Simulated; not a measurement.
# Al$_{2}$O$_{3}$: what the fields show

Input file:

```
crystal:
  lattice:
    - [0.0, 5.6032964, 1.70158424]
    - [4.58441399, 0.0, 1.70158424]
    - [4.58441399, 5.6032964, 0.0]
  atoms:
    - { symbol: Al, position: [0.84295901, 0.66784679, 0.0657923] }
    - { symbol: Al, position: [0.66784679, 0.84295901, 0.4234019] }
    - { symbol: Al, position: [0.8265981, 0.1842077, 0.58215321] }
    - { symbol: Al, position: [0.1842077, 0.8265981, 0.40704099] }
    - { symbol: O, position: [0.43786883, 0.43786883, 0.56213117] }
    - { symbol: O, position: [0.68786883, 0.68786883, 0.81213117] }
    - { symbol: O, position: [0.93613131, 0.30809456, 0.22814938] }
    - { symbol: O, position: [0.30809456, 0.93613131, 0.52762475] }
    - { symbol: O, position: [0.02185062, 0.72237525, 0.31386869] }
    - { symbol: O, position: [0.72237525, 0.02185062, 0.94190544] }
kpoints:
  mp_grid: { grid: [8, 8, 8] }
hamiltonian:
  xc: pbesol
scf:
  occupations: { method: fermi_dirac, width: 0.03 }
relax:
  f_tol: 0.01
  cell: {}
  max_steps: 120
output:
  write_density: true
  write_potential: true
  elf: true
  volumetric_format: npy
```

Run with:

```sh
dft run input.yaml --threads 4 --pin off --max-ram 4608MiB --backend cpu --events-out ev --progress --plain --runs-dir out
```

Below, planes, directions and counts refer to the conventional cell (a = 9.02 Å, b = 13.57 Å, c = 2.74 Å, α = 90.00°, β = 90.00°, γ = 90.00°).

The fields are those of the run's last geometry, not of the input's.

Space group Fdd2; a cell that goes back to a database of computed crystals (as listed there, or changed since), not necessarily the ambient phase; started from the Au2O3-43 prototype, which need not be the ambient phase.

Theory: DFT, PBEsol, plane waves, PAW.

In a PAW calculation such maps are meaningful between the atoms, not at the nuclei.

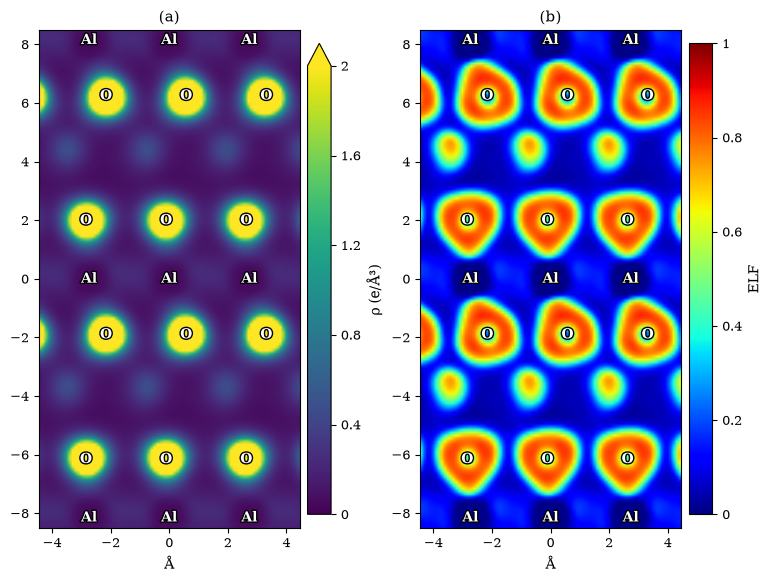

Figure 1. (a) valence pseudo-density; (b) ELF on the (110) plane of the conventional cell.

> Interpret the plot.

Atoms in the plane: Al and O. Atoms just off the plane (Al, 0.8 Å away) can leave unmarked features too. Al–O (2.00 Å): the density is about 0.49 e/Å³ at the midpoint; the ELF peaks at about 0.85 in the valence shell of O, 0.7 Å from its nucleus, and is about 0.75 at the midpoint. Between the atoms the lowest density in this plane is 0.07 e/Å³.

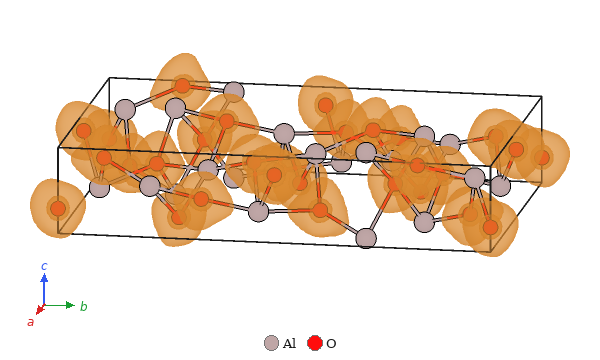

Figure 2. Isosurface of the electron localisation function at 0.7 (orange), seen slightly off an axis. Core shells and regions of very low density are left out. Sticks mark near contacts.

> Identify the bonds, lone pairs and shells in this picture.

The surface consists of 24 regions on O in which the atom's valence shell and bonds are merged, counted in one cell of 40 atoms. Regions shared between cells count once. Along the contacts the grid gives the following. Al–O (1.81 Å): the ELF peaks at about 0.85 in the valence shell of O, 0.7 Å from its nucleus, and is about 0.85 at the midpoint. Al–O (1.86 Å): the ELF peaks at about 0.85 in the valence shell of O, 0.7 Å from its nucleus, and is about 0.80 at the midpoint.

> Does the calculation make it a metal, or give it a gap?

It is gapped, with a Kohn–Sham gap of 4.5 eV at the computed k-points, an upper bound to the gap of this method.

Cost: the PBEsol relaxation behind this (10 atoms in its input) needed 1.8 min of wall time on 4 threads of Arm Neoverse V1, with a peak memory of 0.53 GiB. The host was shared with other jobs. The program was a development build.
